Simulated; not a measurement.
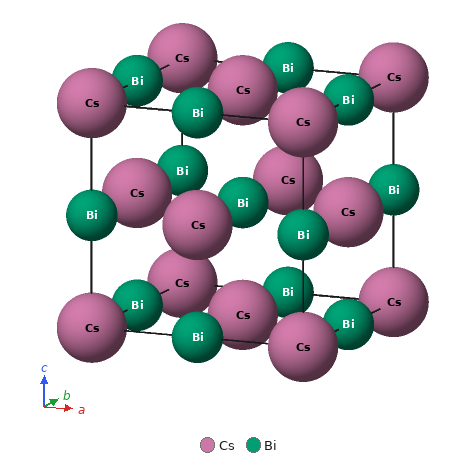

Crystal structure, spheres-only style, seen slightly off an axis. The edges of the conventional unit cell are marked. Cell: a = 7.08 Å, b = 7.08 Å, c = 7.08 Å, α = 90.00°, β = 90.00°, γ = 90.00°.

The model is a generated cell, made by putting these elements into a known structure type (the compound may or may not exist in this form); its atoms and cell weren't optimised. It went into a calculation with the program.

Q: State composition, symmetry and coordination.

A: The structure is one of CsBi. Its lattice is face-centred cubic, its space group Fm-3m (No. 225). Prototype: rock salt (NaCl type). In the cell are 4 Cs, 4 Bi, which makes 4 formula units. Around each Cs lie six Bi in an octahedral arrangement at about 3.5 Å. The Bi atoms are each bonded to six Cs in an octahedral arrangement at about 3.5 Å.

Calculation details: unnamed code, DFT, PAW plane waves, HSE06, spin-orbit; E_cut = 420 eV, k-points about 0.51 Å⁻¹ apart, Gaussian smearing of 0.029 eV, no moments seeded, so the run stays non-magnetic, spinor wavefunctions.

Q: Does it come out as a metal, or with a gap?

A: A metal: bands cross the Fermi level.

Q: What does a Bader analysis give?

A: Cs +0.57 e; Bi -0.57 e.

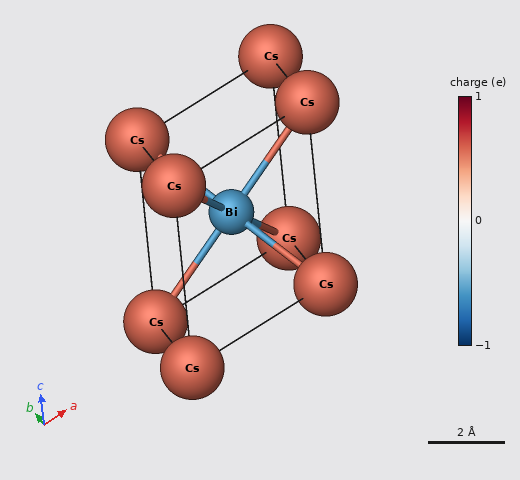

The atoms coloured by those charges. The run's cell of 2 atoms is drawn, so axes and origin can differ from the first picture.

Q: Is this the optimised geometry for these settings?

A: No. All forces vanish to within 0.01 eV/Å. The pressure is 6.1 GPa, so the cell would expand.

Timing: the run behind this (2 atoms in its input) took 69 s (wall time) on 2 threads (processor not recorded). The program was a development build.
